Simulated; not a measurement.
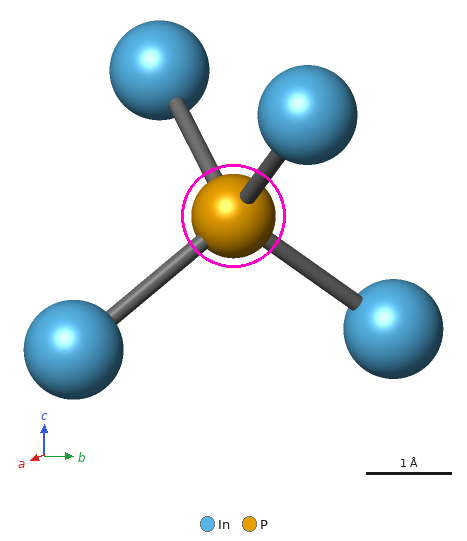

Perfect InP. A ball-and-stick model of the atoms within 3.8 Å of one point, seen slightly off an axis.

All numbers below come from DFT, PBEsol, PAW, plane waves. Settings: plane-wave cutoff 420 eV; k-point mesh 1 × 1 × 1; mesh shifted by (0.25, 0.25, 0.25); collinear spin. Fermi-Dirac smearing of 0.01 eV. A uniform background neutralises the charged cell. The axes drawn are those of the host's conventional cell.

A phosphorus atom is replaced by tin at the ringed place, in charge state +1. The supercell has 64 sites, and the atoms are relaxed at the host's cell.

> How do the neighbours respond?

In the host the P atom has 4 In at 2.55 Å; the Sn atom ends with 4 In at 2.70 to 2.78 Å. Of the host's atoms, an indium atom moves furthest from its site, by 0.23 Å. The cell's net moment is 2.00 μB.

The relaxed defect, seen from the same direction:

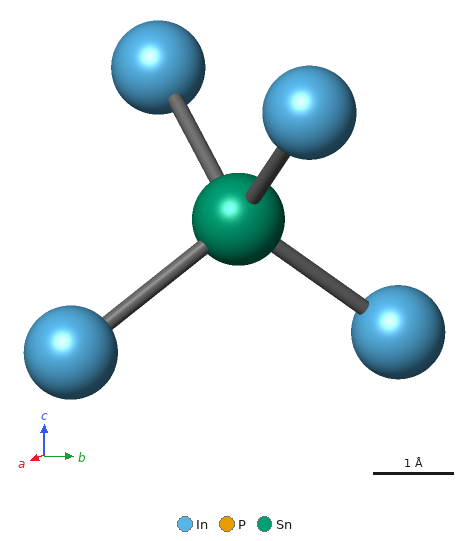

Limits of the set-up: the cell is charged, on a uniform background, and energies carry no finite-size correction.

Time and hardware: the PBEsol relaxation behind this (64 atoms in its input) took 5.4 s (wall time) on one NVIDIA GB200 GPU, with 8 threads of Arm Neoverse V2. The machine was shared, and the program was a development build.
